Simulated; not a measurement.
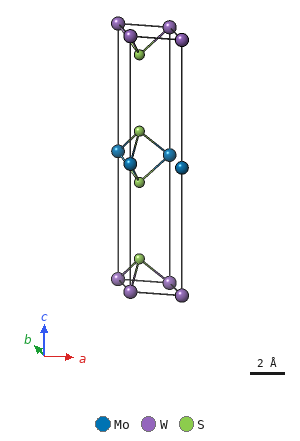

Lattice vibrations of a crystal of MoWS$_{4}$ (a generated structure), at the zone centre. A ball-and-stick model of the cell of the calculation, seen slightly off an axis.

All numbers below come from DFT PBE, scalar-relativistic, plane waves, PAW. Set-up: plane-wave cutoff 420 eV; k-point mesh 12 × 12 × 2; occupations fixed; no spin polarisation.

Frequencies are those without the non-analytic (LO–TO) term.

Question: Which optical modes does it have, at what frequencies, and is it stable there?

Answer: The calculation's cell holds 6 atoms, so there are 15 optical modes, in 10 levels. The optical modes span 3E′ + 3A₂″ + 2E″ + 2A₁′. The lowest is so near zero that its sign isn't certain.

| level | symmetry | frequency (cm⁻¹) | activity |
| --- | --- | --- | --- |
| 1 | E′ | 2i | infrared- and Raman-active |
| 2 | A₂″ | 9 | infrared-active |
| 3 | E″ | 276 | Raman-active |
| 4 | E″ | 287 | Raman-active |
| 5 | E′ | 344 | infrared- and Raman-active |
| 6 | E′ | 373 | infrared- and Raman-active |
| 7 | A₁′ | 397 | Raman-active |
| 8 | A₁′ | 407 | Raman-active |
| 9 | A₂″ | 426 | infrared-active |
| 10 | A₂″ | 458 | infrared-active |

The modes drawn as arrows (one member of each degenerate set), 6 of the levels:

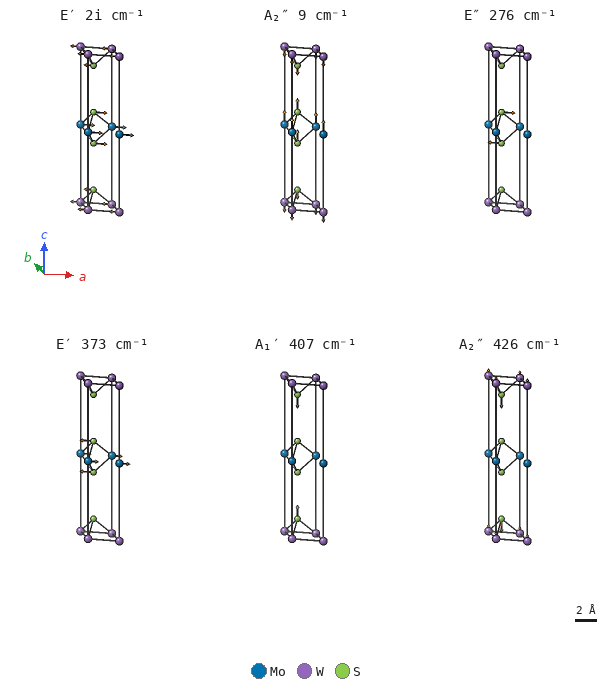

Limits of the set-up: without a dispersion correction the spacing of layers or molecules that only dispersion holds together is unreliable.

Run time: the PBE phonon run behind this needed 15 min of wall time on one thread of Intel Xeon 6975P-C (Granite Rapids), with a peak memory of 1.8 GiB. Launch command: `dft run input.yaml --threads 1 --pin off --max-ram 2560MiB --backend cpu --events-out ev --progress --plain --runs-dir out`. The host was shared, so the time is rough. The program was a development build.
